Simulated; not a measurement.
**Single-point calculation, with input and output: SnSe (part 2 of 2)**

Continued. System: SnSe (P6₃mc, 4 atoms in the cell). Method: DFT, HSE06, plane waves, PAW, no spin polarisation; cutoff 420 eV, 6×6×2 k-mesh, fixed occupations. The structure was built on a prototype by a generator. The geometry comes from this level: r2SCAN.

Geometry of the input (Å; fractional positions):
```
5.0748  0.0000  0.0000
-2.5374  4.3949  0.0000
0.0000  0.0000  6.1737
Sn 0.3333  0.6667  -0.0391
Sn 0.6667  0.3333  0.4609
Se 0.3333  0.6667  0.4141
Se 0.6667  0.3333  0.9141
```

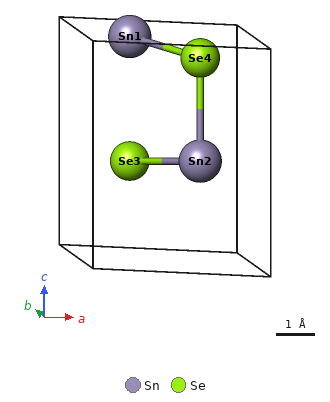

**Figure 1.** The input geometry (ball-and-stick view of the cell of the calculation, seen slightly off an axis; atoms are numbered from 1 in the order of the input).

## Output, continued
```
  k-point 2: bands = ["-45.3138", "-45.3138", "-45.3137", "-45.3137", "-45.2996", "-45.2996", "-45.2994", "-45.2994", "-45.2993", "-45.2993", "-17.7205", "-17.7005", "-17.6943", "-17.6935", "-17.6930", "-17.6926", "-17.6861", "-17.6856", "-17.6744", "-17.6732", "-8.6486", "-7.6199", "-1.2025", "0.1023", "1.0280", "2.0237", "3.0336", "3.3670", "3.5023", "4.2694", "7.6171", "8.1956", "9.3663", "9.9207", "10.9158"]
  k-point 13: bands = ["-45.3137", "-45.3137", "-45.3137", "-45.3137", "-45.2995", "-45.2995", "-45.2994", "-45.2994", "-45.2994", "-45.2994", "-17.7074", "-17.7074", "-17.6942", "-17.6942", "-17.6913", "-17.6913", "-17.6801", "-17.6801", "-17.6798", "-17.6798", "-7.9263", "-7.9263", "-2.2717", "-2.2717", "1.7246", "1.7246", "3.8062", "3.8062", "6.3230", "6.3230", "7.5656", "7.5656", "8.7570", "8.7570", "10.4720"]
```

## File bands.tsv
```
# k_distance	band_0	band_1	band_2	band_3	band_4	band_5	band_6	band_7	band_8	band_9	band_10	band_11	band_12	band_13	band_14	band_15	band_16	band_17	band_18	band_19	band_20	band_21	band_22	band_23	band_24	band_25	band_26	band_27	band_28	band_29	band_30	band_31	band_32	band_33	band_34
# fermi_ev = 6.323028
# lock_threshold_ev = 1e-6
# [0, 0, 0] at k_distance = 0.000000
# [0.5, 0, 0] at k_distance = 0.714829
# [0.3333333333, 0.3333333333, 0] at k_distance = 1.127536
# [0, 0, 0.5] at k_distance = 2.097203
# [0.5, 0, 0.5] at k_distance = 2.812032
# [0.3333333333, 0.3333333333, 0.5] at k_distance = 3.224739
# [0.28125, 0.28125, -0.5] at k_distance = 4.250616
# levels_relative_to = fermi_ev
# free_energy_ev = -22998.483705
# largest_residual_norms_ev = 1.043e-4 1.059e-4 1.130e-4 1.141e-4 7.926e-5 1.291e-4 1.023e-4 1.066e-4 6.168e-5 6.668e-5 1.588e-4 1.590e-4 1.581e-4 1.583e-4 1.380e-4 1.604e-4 1.729e-4 1.732e-4 1.750e-4 2.008e-4 2.599e-4 3.829e-4 4.940e-4 4.935e-4 5.856e-4 8.038e-4 9.954e-4 1.003e-3 1.009e-3 1.005e-3 1.202e-3 1.196e-3 8.815e-4 8.835e-4 1.917e-3
0.000000	-51.636789	-51.636789	-51.636775	-51.636775	-51.622601	-51.622592	-51.622414	-51.622414	-51.622321	-51.622321	-24.044333	-24.020639	-24.017840	-24.017840	-24.017160	-24.017160	-24.008850	-24.008850	-23.996638	-23.996638	-15.074152	-13.935409	-7.277331	-5.611286	-4.977596	-4.095954	-4.095954	-2.735677	-2.735677	-2.690897	1.430640	1.430640	3.119036	3.119036	4.771277
0.714829	-51.636776	-51.636751	-51.636749	-51.636744	-51.622602	-51.622600	-51.622416	-51.622377	-51.622357	-51.622324	-24.040118	-24.029828	-24.014873	-24.014424	-24.013651	-24.013423	-24.008958	-24.007639	-24.000152	-23.995169	-14.515041	-14.108073	-8.083979	-7.585940	-4.938246	-4.774679	-3.928884	-3.104771	-2.330742	-0.867475	2.566512	3.386226	3.484989	4.292187	5.322447
1.127536	-51.636765	-51.636765	-51.636747	-51.636729	-51.622601	-51.622601	-51.622400	-51.622379	-51.622379	-51.622314	-24.035109	-24.035109	-24.015652	-24.014677	-24.012733	-24.012733	-24.009117	-24.003802	-24.003802	-23.994565	-14.286762	-14.286762	-7.915079	-7.915079	-5.382071	-4.423972	-4.423972	-3.526549	-0.570352	-0.570352	2.440349	2.440349	3.189291	4.057715	5.062174
2.097203	-51.636780	-51.636780	-51.636780	-51.636780	-51.622549	-51.622549	-51.622390	-51.622390	-51.622390	-51.622390	-24.031542	-24.031542	-24.019469	-24.019469	-24.019469	-24.019469	-24.000840	-24.000840	-24.000840	-24.000840	-14.560817	-14.560817	-7.117770	-7.117770	-3.461687	-3.461687	-3.461687	-3.461687	-1.939494	-1.939494	1.924512	1.924512	1.924512	1.924512	2.507987
2.812032	-51.636761	-51.636761	-51.636745	-51.636745	-51.622547	-51.622547	-51.622391	-51.622391	-51.622388	-51.622388	-24.030886	-24.030886	-24.017264	-24.017264	-24.014877	-24.014877	-24.003365	-24.003365	-24.001907	-24.001907	-14.286617	-14.286617	-8.499763	-8.499763	-4.047884	-4.047884	-2.916251	-2.916251	-0.968177	-0.968177	1.434625	1.434625	3.203027	3.203027	4.229777
3.224739	-51.636764	-51.636764	-51.636737	-51.636737	-51.622548	-51.622548	-51.622397	-51.622397	-51.622382	-51.622382	-24.030397	-24.030397	-24.017203	-24.017203	-24.014311	-24.014311	-24.003136	-24.003136	-24.002796	-24.002796	-14.249313	-14.249313	-8.594739	-8.594739	-4.598390	-4.598390	-2.516871	-2.516871	0.000000	0.000000	1.242594	1.242594	2.433958	2.433958	4.148979
4.250616	-51.636764	-51.636764	-51.636740	-51.636740	-51.622548	-51.622548	-51.622397	-51.622397	-51.622383	-51.622383	-24.030515	-24.030515	-24.017241	-24.017241	-24.014541	-24.014541	-24.003210	-24.003210	-24.002516	-24.002516	-14.263529	-14.263529	-8.550024	-8.550024	-4.518574	-4.518574	-2.568715	-2.568715	-0.181973	-0.181973	1.247388	1.247388	2.458059	2.458059	4.249494
```

## File rho_z.tsv
```
# z_ang	rho[e/angstrom^3]
# format = dft-planar-average/11
# lattice	5.074778143	0.000000000	0.000000000
# lattice	-2.537389071	4.394886790	0.000000000
# lattice	0.000000000	0.000000000	6.173675743
# sites	4
# site	50	0.000000000	2.929924527	-0.241610670
# site	50	2.537389071	1.464962263	2.845227202
# site	34	0.000000000	2.929924527	2.556739074
# site	34	2.537389071	1.464962263	5.643576945
0.000000	6.741112e-1
0.137193	4.761491e-1
0.274386	3.226761e-1
0.411578	2.143461e-1
0.548771	1.436343e-1
0.685964	1.012340e-1
0.823157	7.724480e-2
0.960350	6.512606e-2
1.097542	6.135789e-2
1.234735	6.464941e-2
1.371928	7.477842e-2
1.509121	9.245176e-2
1.646314	1.186886e-1
1.783506	1.561921e-1
1.920699	2.181359e-1
2.057892	3.326788e-1
2.195085	5.411641e-1
2.332278	8.555755e-1
2.469470	1.178404e0
2.606663	1.332962e0
2.743856	1.250443e0
2.881049	1.029777e0
3.018241	7.869790e-1
3.155434	5.700390e-1
3.292627	3.935332e-1
3.429820	2.632540e-1
3.567013	1.748413e-1
3.704205	1.195390e-1
3.841398	8.745548e-2
3.978591	6.996288e-2
4.115784	6.233614e-2
4.252977	6.213314e-2
4.390169	6.885932e-2
4.527362	8.257516e-2
4.664555	1.044747e-1
4.801748	1.355291e-1
4.938941	1.827421e-1
5.076133	2.663886e-1
5.213326	4.227704e-1
5.350519	6.879781e-1
5.487712	1.027005e0
5.624905	1.285707e0
5.762097	1.317726e0
5.899290	1.148633e0
6.036483	9.067466e-1
```

## File v_z.tsv
```
# z_ang	v_es[eV]	v_tot[eV]
# format = dft-planar-average/11
# xc	hse06
# density_cutoff_ev	1680
# datasets	Sn=:simpson_from_first_knot:soft:fock:shift=0	Se=:simpson_from_first_knot:soft:fock:shift=0
# lattice	5.074778143	0.000000000	0.000000000
# lattice	-2.537389071	4.394886790	0.000000000
# lattice	0.000000000	0.000000000	6.173675743
# sites	4
# site	50	0.000000000	2.929924527	-0.241610670
# site	50	2.537389071	1.464962263	2.845227202
# site	34	0.000000000	2.929924527	2.556739074
# site	34	2.537389071	1.464962263	5.643576945
0.000000	3.866845e0	-4.777404e0
0.137193	3.920523e0	-4.152254e0
0.274386	4.377633e0	-3.042157e0
0.411578	5.218504e0	-1.521105e0
0.548771	6.227606e0	1.230406e-1
0.685964	7.254606e0	1.678444e0
0.823157	8.117277e0	2.891592e0
0.960350	8.675689e0	3.598924e0
1.097542	8.978160e0	3.859082e0
1.234735	9.069015e0	3.902927e0
1.371928	8.937220e0	3.738684e0
1.509121	8.537508e0	3.081071e0
1.646314	7.748929e0	1.869122e0
1.783506	6.558438e0	2.109556e-1
1.920699	5.200774e0	-1.624981e0
2.057892	4.010953e0	-3.319834e0
2.195085	3.233213e0	-4.652382e0
2.332278	2.954289e0	-5.480479e0
2.469470	3.103622e0	-5.805111e0
2.606663	3.476446e0	-5.753395e0
2.743856	3.825045e0	-5.519790e0
2.881049	3.974087e0	-5.248238e0
3.018241	3.916652e0	-4.965476e0
3.155434	3.854900e0	-4.516693e0
3.292627	4.091971e0	-3.661908e0
3.429820	4.763127e0	-2.315073e0
3.567013	5.713362e0	-6.996372e-1
3.704205	6.747696e0	9.257556e-1
3.841398	7.720075e0	2.343621e0
3.978591	8.434194e0	3.309625e0
4.115784	8.853997e0	3.772590e0
4.252977	9.050413e0	3.895507e0
4.390169	9.032045e0	3.865366e0
4.527362	8.777433e0	3.482347e0
4.664555	8.198526e0	2.539789e0
4.801748	7.194186e0	1.083679e0
4.938941	5.879329e0	-7.070512e-1
5.076133	4.565924e0	-2.505454e0
5.213326	3.561589e0	-4.042981e0
5.350519	3.031976e0	-5.132947e0
5.487712	2.985974e0	-5.700331e0
5.624905	3.277832e0	-5.814380e0
5.762097	3.667838e0	-5.648106e0
5.899290	3.929647e0	-5.383530e0
6.036483	3.963349e0	-5.113539e0
```

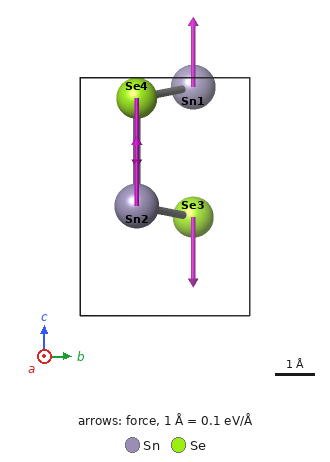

**Figure 2.** Forces on the atoms as pink arrows (ball-and-stick view of the cell of the calculation, along the a axis; atoms are numbered from 1 in the order of the input). The largest act on Se3, Se4 (0.18 eV/Å); Sn1, Sn2 (0.18 eV/Å). The geometry is not a stationary point of this energy.

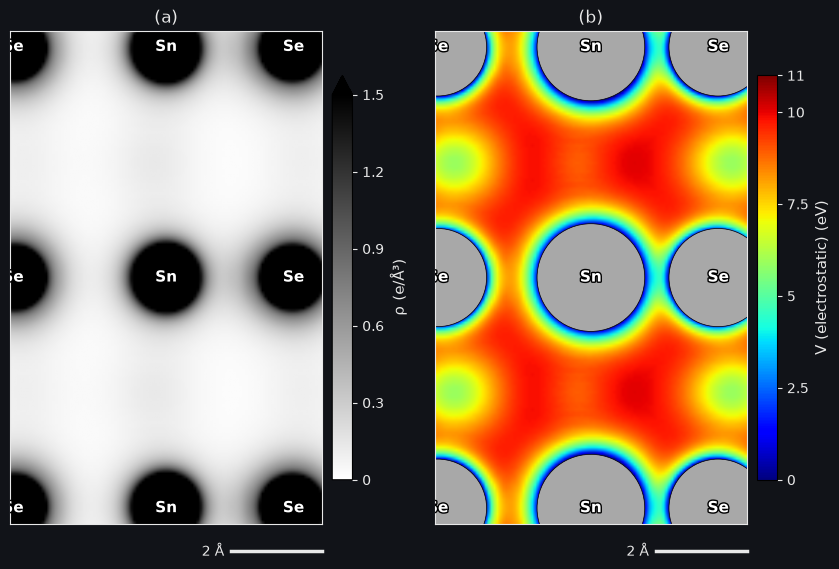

**Figure 3.** (a) valence pseudo-density; (b) electrostatic potential (local pseudopotential plus Hartree) felt by an electron on the (11̄0) plane of the conventional cell. Grey discs, where drawn, cover atomic cores. The plane passes through Sn and Se nuclei. Sn–Se (2.80 Å): the density is about 0.34 e/Å³ at the midpoint. Away from the nuclei the density in this plane falls to 0.02 e/Å³ at its lowest. Outside the cores the potential energy rises away from the atoms and is highest about 1.9 Å from the nearest atoms; outside the discs it spans about 10 eV, and its zero is arbitrary. The plotted fields are those of the smooth pseudo-waves, so they aren't physical inside the PAW spheres.

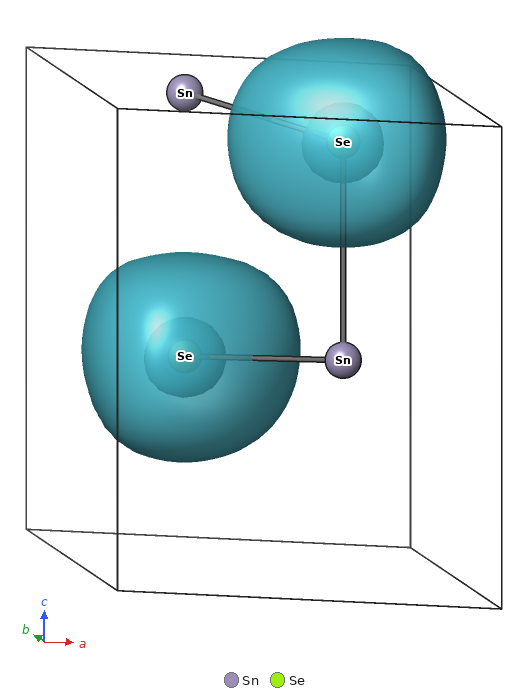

**Figure 4.** Isosurface of the ELF at 0.6 (cyan), seen at an oblique angle. Core shells and regions of very low density are left out. Sticks mark near contacts. The outline is the cell set on symmetry axes. Along the contacts the grid gives the following. Sn–Se (2.80 Å): the ELF peaks at about 0.80 in the valence shell of Se, 0.9 Å from its nucleus, and drops to about 0.25 between the two atoms. Sn–Se (2.94 Å): the ELF peaks at about 0.80 in the valence shell of Se, 0.8 Å from its nucleus, and drops to about 0.30 between the two atoms.

## Summary

- outcome: converged
- space group (tolerance 0.01 Å): P6₃mc (186)
- electrons treated: 60
- free energy: −22998.4837 eV
- Fermi energy: 6.323 eV
- gap on the k-point mesh: 1.24 eV
- pressure: 0.76 GPa
- largest force (length of the vector): 0.183 eV/Å
- wall time: 1.9 min (CPU time 7.2 min)
- peak memory: 2.5 GiB

## Remarks

Warnings of the run: the exchange loop's threshold is looser than advised for the stress; the SCF threshold is looser than advised for the printed stress.

Hardware used: 4 threads of Arm Neoverse V1. The host was shared with other jobs. The program was a development build.
